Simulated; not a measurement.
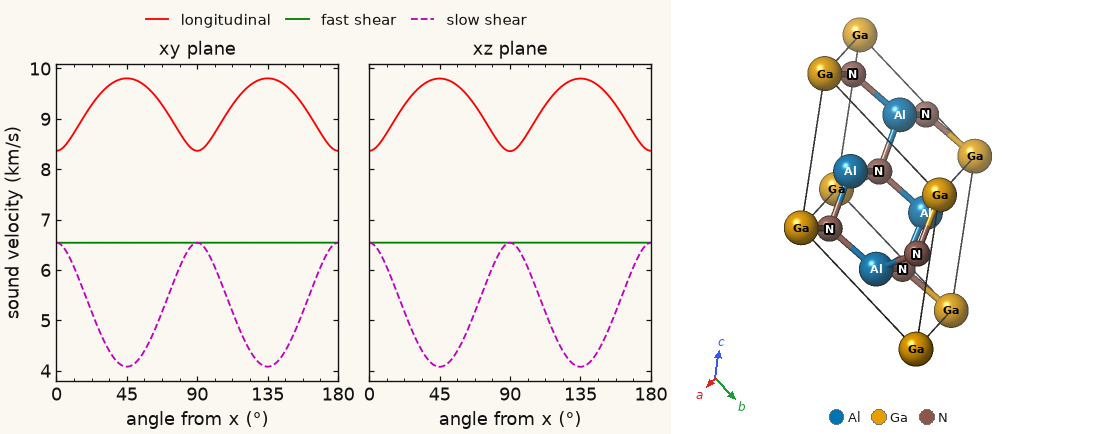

How it was computed, with an electronic-structure code: elastic stress-strain coefficients at zero temperature from small strains of the given cell, Voigt order xx yy zz yz xz xy, Cartesian axes of the cell vectors; plane waves with PAW datasets, Γ-centred k mesh. Level: PBE, no spin polarisation.

wave cutoff 420 eV; k mesh 8×8×8; occupations fixed; ions relaxed; strain amplitude 0.002.

Starting cell:
```xyz
8
Lattice="-2.2196 2.2196 4.4373 2.2196 -2.2196 4.4373 2.2196 2.2196 -4.4373" Properties=species:S:1:pos:R:3 pbc="T T T"
Al    0.0000    2.2196    2.2187
Al    2.2196    0.0000    2.2187
Al    0.0000    0.0000    4.4373
Ga    0.0000    0.0000    0.0000
N    -1.0790    1.0790    3.3014
N     1.0790   -1.0790    3.3014
N     1.0790    1.0790    5.5732
N     1.1406    1.1406    1.1359
```

Figure. Sound velocities against the direction of travel in the xy and xz planes, from the elastic constants and the density for Al₃GaN₄, space group I-42m (No. 121) (cell built by us, not taken from a database). The cell is drawn beside the plot.

Along x the longitudinal wave runs at 8.36 km/s and the transverse ones at 6.54 and 6.54 km/s; along y the longitudinal wave runs at 8.36 km/s and the transverse ones at 6.54 and 6.54 km/s; along z the longitudinal wave runs at 8.36 km/s and the transverse ones at 6.54 and 6.54 km/s; along x + y they run at 9.80, 6.54 and 4.08 km/s (density 3.93 g/cm³). Over all directions E runs from 175 to 388 GPa, a ratio of 2.2. E is 175 GPa along x, 175 GPa along y and 175 GPa along z, and 388 GPa along the body diagonal x + y + z. The Hill averages are K = 188 GPa and G = 115 GPa, Poisson's ratio 0.25; K/G = 1.63.

Timing: the PBE elastic-constant run behind this (8 atoms in its input) took 4.2 min of wall time on 4 threads of Intel Xeon Platinum 8488C (Sapphire Rapids), with a peak memory of 0.85 GiB. Command: `dft run input.yaml --threads 4 --pin off --max-ram 8192MiB --backend cpu --events-out ev --progress --plain --runs-dir out`. The host was shared with other jobs. The program was a development build.
